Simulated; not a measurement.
System: ZnO, space group I-43m (No. 217) (cell built by us, not taken from a database).

Input file:
```
crystal:
  lattice:
    - [-3.1353074765, 3.1353074765, 3.1353074765]
    - [3.1353074765, -3.1353074765, 3.1353074765]
    - [3.1353074765, 3.1353074765, -3.1353074765]
  atoms:
    - { symbol: Zn, position: [0.3296092822, 0.3296092822, 0.3296092822] }
    - { symbol: Zn, position: [0.0, 0.0, 0.6703907178] }
    - { symbol: Zn, position: [0.0, 0.6703907178, 0.0] }
    - { symbol: Zn, position: [0.6703907178, 0.0, 0.0] }
    - { symbol: O, position: [0.6762741685, 0.6762741685, 0.6762741685] }
    - { symbol: O, position: [0.0, 0.0, 0.3237258315] }
    - { symbol: O, position: [0.0, 0.3237258315, 0.0] }
    - { symbol: O, position: [0.3237258315, 0.0, 0.0] }
basis:
  ecutwfc: 420
kpoints:
  mp_grid: { grid: [6, 6, 6] }
hamiltonian:
  xc: pbe
scf:
  occupations: { method: fixed }
output:
  eigenvalues: true
phonons:
  method: dfpt
  dielectric: true
  rigid_motions: translations
  eigenvectors: true
```

Command:
```bash
dft run input.yaml --threads 1 --pin off --max-ram 2560MiB --backend cpu --events-out ev --progress --plain --runs-dir out
```

Computed with an electronic-structure code: infrared-active and silent optical phonons at the zone centre of an insulator with atoms at rest in the given cell, intensity summed over the level, zero macroscopic field, imaginary frequencies are negative; PAW. Level: PBE, no spin polarisation.

```
    setting   value
wave cutoff  420 eV
     k mesh   6×6×6
occupations   fixed
   pressure   0 GPa
```

Describe the result: the infrared spectrum of the zone-centre phonons.

The strongest infrared line is at 369.7 cm⁻¹, followed by 578.3 (57 % of it) and 245.8 (16 % of it).

```
frequency (cm⁻¹)  degeneracy  infrared ((D/Å)²/amu)
           107.7           3                      0
           121.9           2                      0
           214.9           1                      0
           245.8           3                   8.24
           309.4           2                      0
           336.3           3                      0
           369.7           3                   51.5
           578.3           3                   29.4
           668.7           1                      0
```

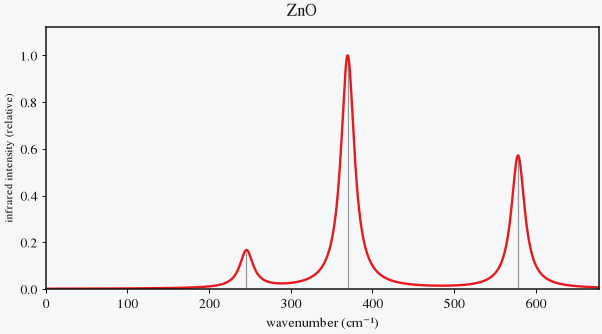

Lines are broadened by Lorentzians of 20 cm⁻¹ full width; the spectrum is scaled to its strongest line. These are zero-field (TO) frequencies; inactive modes don't show.

Run time: the PBE phonon run behind this took 5.5 min on one thread of Arm Neoverse V2, with a peak memory of 1.7 GiB. The host was shared, and the program was a development build.
